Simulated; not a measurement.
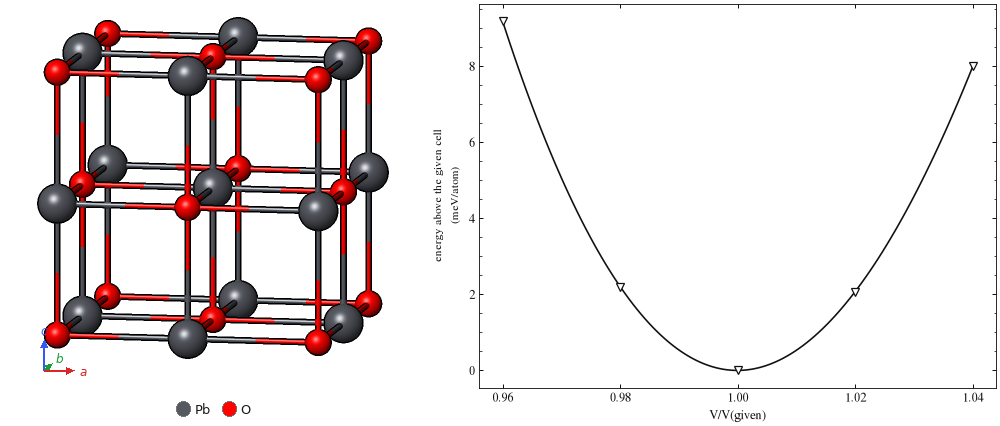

The plot gives the computed energy above the given cell against V/V(given) for PbO, space group Fm-3m (No. 225) (cell built by us, not taken from a database). The conventional cell is drawn beside the plot.

The given structure:
```cif
data_structure
_symmetry_space_group_name_H-M 'P 1'
_symmetry_Int_Tables_number 1
_cell_length_a 3.6611
_cell_length_b 3.6611
_cell_length_c 3.6611
_cell_angle_alpha 60.000
_cell_angle_beta 60.000
_cell_angle_gamma 60.000
_cell_volume 34.70
loop_
_atom_site_label
_atom_site_type_symbol
_atom_site_fract_x
_atom_site_fract_y
_atom_site_fract_z
_atom_site_occupancy
Pb1 Pb 0.50000 0.50000 0.50000 1
O1 O 0.00000 0.00000 0.00000 1
```

How it was computed, with an electronic-structure code: plane-wave density functional theory, PAW datasets, Gaussian smearing 0.05 eV: equation of state, the given cell scaled in volume with shape and atoms relaxed at each volume; third-order Birch-Murnaghan fit. Level: PBEsol, no spin polarisation.

- PAW set: soft_2
- wave cutoff: 420 eV
- k mesh: 10×10×10

V(given) is 17.35 Å³/atom.

This calculation gives: equilibrium volume 17.35 Å³/atom and bulk modulus 98.8 GPa.

Now O is replaced by S on all its sites, which gives PbS in the same structure. How do these quantities change?

The equilibrium volume rises from 17.35 to 25.71 Å³/atom (+48 %) and the bulk modulus falls from 98.8 to 60.0 GPa (−39 %).

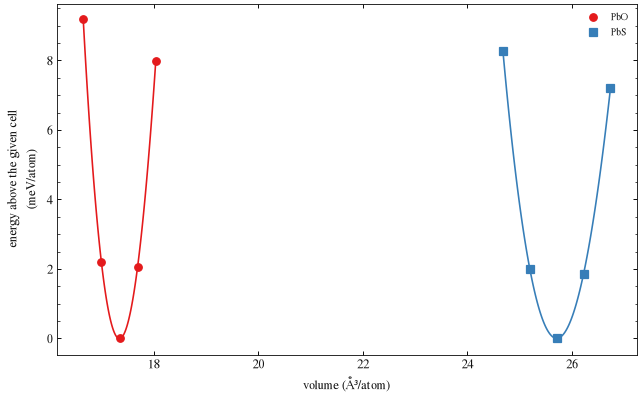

The two results together.

V0 and the bulk modulus come from third-order Birch–Murnaghan fits.

Cost: 10 of the runs behind this (PBEsol single point; inputs of 2 atoms) took 0.84 to 3.1 s of wall time each (median 1.2 s), on 4 threads (processor not recorded). The program was a development build.
